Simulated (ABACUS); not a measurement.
# TaSe2 in ABACUS: notebook

Aim: see how the results for TaSe2 move with the level of theory and the settings. Levels: LDA, PBE, PBEsol, BLYP, AM05. Tasks: single point.

All numbers are computed with ABACUS 3.10.1; they aren't measurements. Logs are shortened: lines on timing, memory, paths and dates and some standing lists are left out, and cuts for length are marked.

### Step 1. The sheet as given

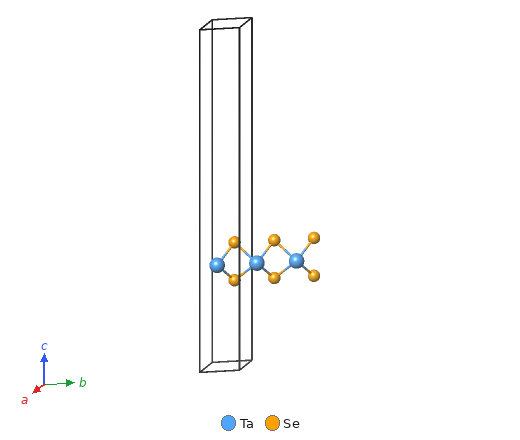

The structure, seen slightly off an axis (tantalum blue, selenium orange).

The cell was built by a generator and needn't be a form met in nature.

### Step 2. Single point, LDA

The input, INPUT:

```
INPUT_PARAMETERS
suffix              TaSe2
calculation         scf
basis_type          pw
pseudo_dir          ./
symmetry            1
dft_functional      pz
ecutwfc             87
pseudo_rcut         7
nspin               1
nbands              24
ks_solver           dav
smearing_method     fd
smearing_sigma      0.00367493
scf_thr             1e-08
scf_nmax            100
mixing_type         broyden
mixing_beta         0.3
cal_force           1
mixing_ndim         12
efield_flag         1
dip_cor_flag        1
efield_dir          2
efield_pos_max      0.97
efield_pos_dec      0.06
efield_amp          0
kpar                4
```

The input, STRU:

```
ATOMIC_SPECIES
Ta 180.9479 Ta_ONCV_PBE-1.2.upf
Se 78.9710 Se_ONCV_PBE-1.2.upf

LATTICE_CONSTANT
1.8897261246

LATTICE_VECTORS
3.4717300000 0.0000000000 0.0000000000
-1.7358600000 3.0066000000 0.0000000000
0.0000000000 0.0000000000 30.3361900000

ATOMIC_POSITIONS
Direct

Ta
0.0
1
0.6666700000 0.3333300000 0.3006100000 1 1 1

Se
0.0
2
0.3333300000 0.6666700000 0.3558400000 1 1 1
0.3333300000 0.6666700000 0.2453700000 1 1 1
```

The input, KPT:

```
K_POINTS
0
Gamma
9 9 1 0 0 0
```

Potentials or basis: SG15 ONCV 1.2 PBE, plane waves.

The run is started by

```sh
$ OMP_NUM_THREADS=1 mpirun -np 4 abacus > log
```

running log:

```text
ABACUS v3.10.1

               Atomic-orbital Based Ab-initio Computation at UStc

 ------------------------------------------------------------------------------------

 READING GENERAL INFORMATION
                           global_out_dir = OUT.TaSe2/
                           global_in_card = INPUT
                               pseudo_dir = ./
                              orbital_dir =
                                    DSIZE = 4
                                    GSIZE = 1
[... 5 lines left out ...]

 READING ATOM TYPE 1
                               atom label = Ta
                      L=0, number of zeta = 1
                      L=1, number of zeta = 1
                      L=2, number of zeta = 1
             number of atom for this type = 1

 READING ATOM TYPE 2
                               atom label = Se
                      L=0, number of zeta = 1
                      L=1, number of zeta = 1
                      L=2, number of zeta = 1
             number of atom for this type = 2

                        TOTAL ATOM NUMBER = 3
DIRECT COORDINATES
    atom                   x                   y                   z     mag                  vx                  vy                  vz
taud_Ta1            0.6666700000        0.3333300000        0.3006100000  0.0000        0.0000000000        0.0000000000        0.0000000000
taud_Se1            0.3333300000        0.6666700000        0.3558400000  0.0000        0.0000000000        0.0000000000        0.0000000000
taud_Se2            0.3333300000        0.6666700000        0.2453700000  0.0000        0.0000000000        0.0000000000        0.0000000000

                          Volume (Bohr^3) = 2136.88
                             Volume (A^3) = 316.652

 Lattice vectors: (Cartesian coordinate: in unit of a_0)
             +3.47173                  +0                  +0
             -1.73586             +3.0066                  +0
                   +0                  +0            +30.3362
 Reciprocal vectors: (Cartesian coordinate: in unit of 2 pi/a_0)
            +0.288041             +0.1663                  -0
                   -0           +0.332602                  -0
                   +0                  -0          +0.0329639
 The esolver type has been set to : ksdft_pw

                PAO radial cut off (Bohr) = 7

 Read in pseudopotential file is Ta_ONCV_PBE-1.2.upf
                     pseudopotential type = NC
          exchange-correlation functional = PBE
                 nonlocal core correction = 0
                        valence electrons = 27
                                     lmax = 3
                           number of zeta = 0
                     number of projectors = 8
                           L of projector = 0
                           L of projector = 0
                           L of projector = 1
                           L of projector = 1
                           L of projector = 2
                           L of projector = 2
                           L of projector = 3
                           L of projector = 3
 XC functional updated to : pz
          exchange-correlation functional = PZ
                PAO radial cut off (Bohr) = 7

 Read in pseudopotential file is Se_ONCV_PBE-1.2.upf
                     pseudopotential type = NC
          exchange-correlation functional = PBE
                 nonlocal core correction = 0
                        valence electrons = 6
                                     lmax = 2
                           number of zeta = 0
                     number of projectors = 6
                           L of projector = 0
                           L of projector = 0
                           L of projector = 1
                           L of projector = 1
                           L of projector = 2
                           L of projector = 2
 XC functional updated to : pz
          exchange-correlation functional = PZ
     initial pseudo atomic orbital number = 0

 SETUP THE ELECTRONS NUMBER
            electron number of element Ta = 27
      total electron number of element Ta = 27
            electron number of element Se = 6
      total electron number of element Se = 12
            AUTOSET number of electrons:  = 39
                           occupied bands = 20
                                   NBANDS = 24
                                   NLOCAL = 27

%%%%%%%%%%%%%%%%%%%%%%%%%%%%%%%%%%%%%%%%%%%%%%%%%%%%%%%%%%%%%%%%%%%%%%%%%%%%%%%%%%%%%%%%%%%%%%%%%%%%%%%%%%
 Warning: the number of valence electrons in pseudopotential > 5 for Ta: [Xe] 4f14 5d3 6s2
 Pseudopotentials with additional electrons can yield (more) accurate outcomes, but may be less efficient.
 If you're confident that your chosen pseudopotential is appropriate, you can safely ignore this warning.
%%%%%%%%%%%%%%%%%%%%%%%%%%%%%%%%%%%%%%%%%%%%%%%%%%%%%%%%%%%%%%%%%%%%%%%%%%%%%%%%%%%%%%%%%%%%%%%%%%%%%%%%%%

 SETUP THE PLANE WAVE BASIS
 energy cutoff for charge/potential (unit:Ry) = 348
            fft grid for charge/potential = [ 40, 40, 360 ]
                        fft grid division = [ 1, 1, 1 ]
        big fft grid for charge/potential = [ 40, 40, 360 ]
                                     nbxx = 576000
                                     nrxx = 576000

 SETUP PLANE WAVES FOR CHARGE/POTENTIAL
                    number of plane waves = 234527
                         number of sticks = 1039

 PARALLEL PW FOR CHARGE/POTENTIAL
     PROC   COLUMNS(POT)             PW
        1           1039         234527
 --------------- sum -------------------
        1           1039         234527
                            number of |g| = 58808
                                  max |g| = 31.4779
                                  min |g| = 0

----------- Double Check Mixing Parameters Begin ------------
mixing_type: broyden
mixing_beta: 0.3
mixing_gg0: 1
mixing_gg0_min: 0.1
mixing_ndim: 12
----------- Double Check Mixing Parameters End ------------

 SETUP K-POINTS
                                    nspin = 1
                   Input type of k points = Monkhorst-Pack(Gamma)
                                   nkstot = 81
                               nkstot_ibz = 41
K-POINTS REDUCTION ACCORDING TO SYMMETRY
     IBZ    DIRECT_X    DIRECT_Y    DIRECT_Z  WEIGHT  ibz2bz
       1  0.00000000  0.00000000  0.00000000  0.0123       0
       2  0.11111111  0.00000000  0.00000000  0.0247       1
       3  0.22222222  0.00000000  0.00000000  0.0247       2
       4  0.33333333  0.00000000  0.00000000  0.0247       3
       5  0.44444444  0.00000000  0.00000000  0.0247       4
       6  0.00000000  0.11111111  0.00000000  0.0247       9
[... 22 lines left out ...]
      29  0.44444444 -0.33333333  0.00000000  0.0247      32
      30 -0.33333333  0.33333333  0.00000000  0.0247      33
[... 11 further k points ...]

                               nkstot now = 41
[... K-POINTS DIRECT COORDINATES: 41 rows ...]

           k-point number in this process = 11
       minimum distributed K point number = 10

[... K-POINTS CARTESIAN COORDINATES: 11 rows ...]

[... K-POINTS DIRECT COORDINATES: 11 rows ...]

 SETUP PLANE WAVES FOR WAVE FUNCTIONS
     energy cutoff for wavefunc (unit:Ry) = 87
              fft grid for wave functions = [ 40, 40, 360 ]
                    number of plane waves = 35011
                         number of sticks = 295

 PARALLEL PW FOR WAVE FUNCTIONS
     PROC   COLUMNS(POT)             PW
        1            295          35011
 --------------- sum -------------------
        1            295          35011

 SETUP NONLOCAL PSEUDOPOTENTIALS IN PLANE WAVE BASIS
 Ta non-local projectors:
 projector 1 L=0
 projector 2 L=0
 projector 3 L=1
 projector 4 L=1
 projector 5 L=2
 projector 6 L=2
 projector 7 L=3
 projector 8 L=3
 Se non-local projectors:
 projector 1 L=0
 projector 2 L=0
 projector 3 L=1
 projector 4 L=1
 projector 5 L=2
 projector 6 L=2
      TOTAL NUMBER OF NONLOCAL PROJECTORS = 68

 Init Non-Local PseudoPotential table :
 Init Non-Local-Pseudopotential done.

                                     npwx = 29326

 -------------------------------------------
 SELF-CONSISTENT
 -------------------------------------------

                                 init_chg = atomic

 Adding external electric field:
         Computed dipole along efield_dir = 2
                   Elec. dipole (Ry a.u.) = -2.62157
                     Ion dipole (Ry a.u.) = -2.62157
                   Total dipole (Ry a.u.) = -5.01855e-09
                 Potential amplitute (Ry) = 5.40874e-07
                      Total length (Bohr) = 53.8875

 PW ALGORITHM --------------- ION=   1  ELEC=   1--------------------------------

 Notice: Threshold on eigenvalues was too large.
 hsover_error=0.39 > DRHO=0.19264
 Origin diag ethr = 0.01
 New diag ethr = 0.000493948

 Adding external electric field:
         Computed dipole along efield_dir = 2
                   Elec. dipole (Ry a.u.) = -2.62159
                     Ion dipole (Ry a.u.) = -2.62157
                   Total dipole (Ry a.u.) = 2.18097e-05
                 Potential amplitute (Ry) = -0.00235054
                      Total length (Bohr) = 53.8875

 Density error is 0.175741924464
                          Error Threshold = 0.000493947961544
----------------------------------------------------------
     Energy           Rydberg                 eV
----------------------------------------------------------
 E_KohnSham     -533.9400637942      -7264.6272580841
 E_Harris       -545.3001259855      -7419.1888335208
 E_Fermi        -0.1265465666        -1.7217543684
----------------------------------------------------------
[... 243 lines left out ...]
 Adding external electric field:
         Computed dipole along efield_dir = 2
                   Elec. dipole (Ry a.u.) = -2.62157326842
                     Ion dipole (Ry a.u.) = -2.62157245874
                   Total dipole (Ry a.u.) = 8.09674866709e-07
                 Potential amplitute (Ry) = -8.72626525972e-05
                      Total length (Bohr) = 53.887465318

 Density error is 6.0499448612e-09
                          Error Threshold = 3.27793357747e-11
----------------------------------------------------------
     Energy           Rydberg                 eV
----------------------------------------------------------
 E_KohnSham     -533.9552307535      -7264.8336151519
 E_KS(sigma->0) -533.9543722230      -7264.8219342460
 E_Harris       -533.9539865950      -7264.8166875078
 E_band         -56.4673382989       -768.2775517589
 E_one_elec     -4042.0768845745     -54995.2773843018
 E_Hartree      2024.3174940756      27542.2524805097
 E_xc           -48.0255790640       -653.4215250196
 E_Ewald        1531.8314558702      20841.6361754701
 E_entropy(-TS) -0.0017170609        -0.0233618119
 E_descf        0.0000000000         0.0000000000
 E_exx          0.0000000000         0.0000000000
 E_efield       0.0000000001         0.0000000015
 E_Fermi        -0.1370961324        -1.8652885738
----------------------------------------------------------

 charge density convergence is achieved
 final etot is -7264.8336152 eV
 EFERMI = -1.8652885738 eV

 STATE ENERGY(eV) AND OCCUPATIONS    NSPIN == 1
 1/11 kpoint (Cartesian) = 0.0000 0.0000 0.0000 (29247 pws)
       1       -69.8244      0.0246914
       2       -36.1803      0.0246914
       3       -36.1093      0.0246914
       4       -36.1093      0.0246914
       5       -21.1677      0.0246914
       6       -21.1424      0.0246914
[... 16 lines left out ...]
      23        1.47894    2.21298e-31
      24        1.47911    2.20546e-31
[... 107 lines left out ...]
       2       -36.1756      0.0493827
       3       -36.1330      0.0493827
       4       -36.1148      0.0493827
       5       -21.1661      0.0493827
       6       -21.1440      0.0493827
[... 16 lines left out ...]
      23        1.32148    1.03200e-29
      24        1.68292    7.48621e-33

[... levels at 5 further k points ...]

Atomic forces are not shifted if gate_flag or efield_flag == true!

------------------------------------------------------------------------------------------
 TOTAL-FORCE (eV/Angstrom)
------------------------------------------------------------------------------------------
                       Ta1        -0.0003984553         0.0002736861         0.0074801403
                       Se1         0.0002002443        -0.0001227617        -0.6094646356
                       Se2         0.0002006293        -0.0001226779         0.6135903793
------------------------------------------------------------------------------------------

 --------------------------------------------
 !FINAL_ETOT_IS -7264.8336151519315536 eV
 --------------------------------------------
```

Wall time 4.8 min (4 MPI ranks of Intel Xeon Platinum 8488C (Sapphire Rapids), shared host); peak memory 2.2 GiB.

Results:

* Free energy: -7264.8336 eV
* Largest force: 0.614 eV/Å
* Band gap on the k mesh: none (metal or under the smearing width)

Forces on the atoms (eV/Å):
```
Ta   0.000  0.000  0.007
Se   0.000  0.000 -0.609
Se   0.000  0.000  0.614
```

Caveat: the potentials were made for another functional, which shifts forces and pressure. The run has no spin-orbit coupling, so splittings on Ta are missing.

[end of part 1 of 2]
